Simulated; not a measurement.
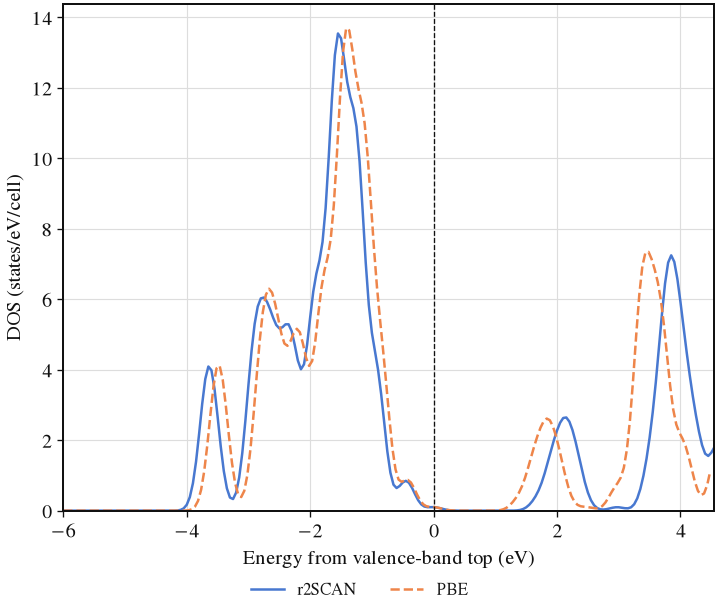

Total densities of states of KPbI₃, space group Pm-3m, 5 atoms in the cell, cubic perovskite type, by two methods on the same cell. The curves are built from the levels of the k mesh with Gaussians 0.3 eV wide, which also blur the band edges. Each is counted from its own valence-band top.

### How do the methods compare?

r2SCAN gives a gap of 1.70 eV and PBE gives a gap of 1.39 eV.

Settings. r2SCAN: DFT, r2SCAN, plane waves, PAW, no spin polarisation, 4×4×4 k mesh, 500 eV cutoff. PBE: DFT, PBE, plane waves, PAW, no spin polarisation, 4×4×4 k mesh, 420 eV cutoff.

Spin-orbit coupling is left out, which matters for Pb and I.

Cost: of two timed runs behind this (inputs of 5 atoms), the shorter took 6.9 s of wall time and the longer 12 s, on 4 threads of Intel Xeon at 2.5 GHz (Skylake/Cascade Lake). The hosts were shared, and the program was a development build.
